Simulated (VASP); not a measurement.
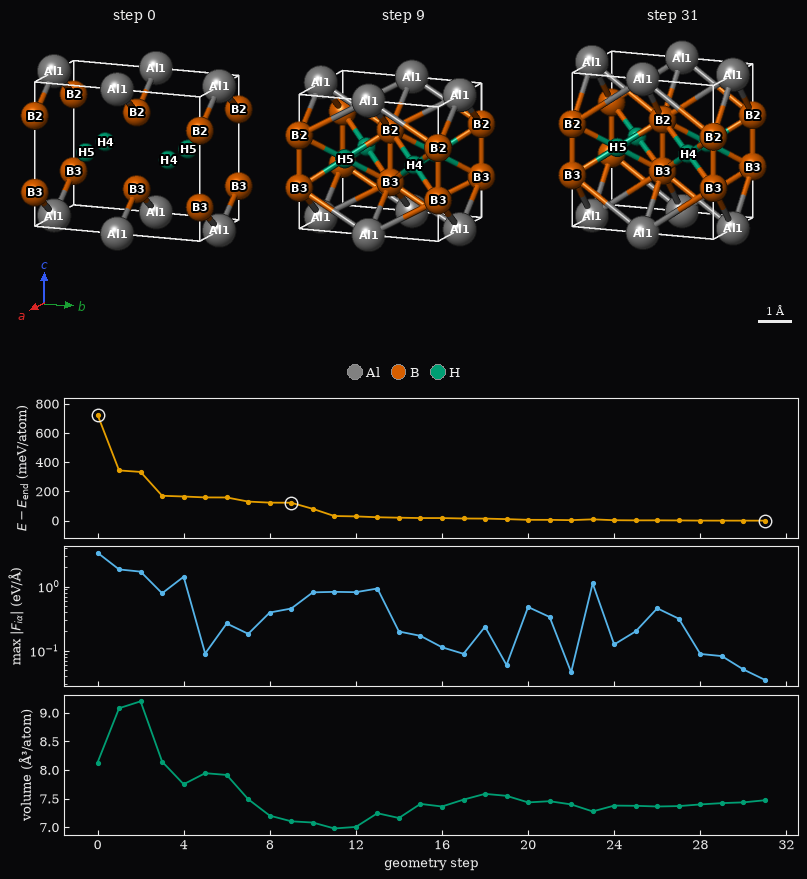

Frames of a relaxation of a crystal of AlB2H2 (a generated structure, set up in Cmmm), marked on the history of the run. A ball-and-stick model of the conventional cell (2 times the calculation's cell), seen slightly off an axis. Lengths and directions refer to the drawn axes.

The run lets cell and atoms move.

These are results of VASP 6.6.1, Kohn-Sham DFT of a periodic cell, PBE, VASP PAW PBE potentials, recommended, not measurements.

Input file:
```
PREC = Accurate
ENCUT = 600
EDIFF = 1E-7
ISMEAR = 0
SIGMA = 0.1
LREAL = False
LASPH = True
NELM = 60
ALGO = Normal
ISIF = 3
LWAVE = False
LCHARG = False
GGA = PE
IBRION = 2
NSW = 90
EDIFFG = -0.04
```

Launched with:
```bash
cat potpaw_PBE.64/Al/POTCAR potpaw_PBE.64/B/POTCAR potpaw_PBE.64/H/POTCAR > POTCAR
mpirun -np 1 vasp_std > vasp.out
```

Question: What happens along the run?

Answer: The energy falls by 726 meV per atom in 31 geometry steps. Largest force component: 3.4 eV/Å at the start, 0.035 eV/Å at the end. The pressure goes from 16.75 to −0.05 GPa. The largest moves relative to the cell, 0.48 Å, are those of B2 and B3. B2 goes along −c. H and Al stay in place. Cell: a 3.205 → 3.237 Å (+1.0 %), b 5.526 → 4.721 Å (−14.6 %), c 4.591 → 4.889 Å (+6.5 %). Volume −8.1 %. Among the contacts that change: B2–B3 2.149 → 3.253 Å, B2–B3 (another image) 2.442 → 1.636 Å, Al1–B2 1.929 → 2.295 Å, B2–H4 2.010 → 1.648 Å. New near contacts form: B2–B3 (2.44 → 1.64 Å). Bond angles that change, for instance: B2–Al1–B2 112.3° → 89.7°, B2–Al1–B3 67.7° → 90.3°, Al1–B3–Al1 112.3° → 89.7°. The space group stays Cmmm (No. 65). From step 0 to 9: B atoms move most (0.30 Å), volume −12.6 %, energy −603 meV per atom. From step 9 to 31: B atoms move most (0.14 Å), volume +5.2 %, energy −123 meV per atom.

| step | E − E(0), meV/atom | largest force component, eV/Å | pressure, GPa | volume, Å³/atom |
| --- | --- | --- | --- | --- |
| 0 | 0.00 | 3.3595 | 16.75 | 8.132 |
| 1 | -381.72 | 1.8465 | -15.08 | 9.081 |
| 2 | -391.93 | 1.7071 | -17.08 | 9.202 |
| 3 | -555.32 | 0.7860 | -9.90 | 8.148 |
| 4 | -560.29 | 1.4201 | -2.34 | 7.753 |
| 5 | -566.56 | 0.0909 | -6.63 | 7.946 |
| 6 | -566.88 | 0.2664 | -6.03 | 7.915 |
| 7 | -595.04 | 0.1838 | -1.09 | 7.491 |
| 8 | -602.31 | 0.3945 | 3.36 | 7.204 |
| 9 | -602.95 | 0.4553 | 5.13 | 7.105 |
| 10 | -644.93 | 0.8125 | 5.83 | 7.084 |
| 11 | -694.06 | 0.8272 | 3.82 | 6.980 |
| 12 | -696.54 | 0.8176 | 3.80 | 7.007 |
| 13 | -702.44 | 0.9316 | 2.87 | 7.246 |
| 14 | -705.44 | 0.1998 | 3.01 | 7.163 |
| 16 | -708.02 | 0.1137 | -0.70 | 7.364 |
| 17 | -710.95 | 0.0900 | -2.08 | 7.484 |
| 18 | -711.71 | 0.2372 | -3.12 | 7.585 |
| 19 | -715.29 | 0.0601 | -2.46 | 7.550 |
| 20 | -720.11 | 0.4808 | -0.08 | 7.436 |
| 21 | -720.27 | 0.3365 | -0.54 | 7.456 |
| 22 | -722.31 | 0.0465 | 1.27 | 7.400 |
| 23 | -716.77 | 1.1208 | 5.43 | 7.278 |
| 24 | -722.71 | 0.1256 | 1.91 | 7.380 |
| 25 | -723.70 | 0.2010 | 2.07 | 7.376 |
| 27 | -724.30 | 0.3163 | 2.32 | 7.371 |
| 28 | -725.33 | 0.0895 | 1.42 | 7.400 |
| 29 | -725.56 | 0.0829 | 0.74 | 7.423 |
| 30 | -725.66 | 0.0514 | 0.53 | 7.436 |
| 31 | -725.75 | 0.0354 | -0.05 | 7.473 |

The PBE cell relaxation behind this (5 atoms in its input) took 3.5 min of wall time on one MPI rank of AMD EPYC 9R45 (Zen 5). The host was shared with other jobs, which can slow a run.
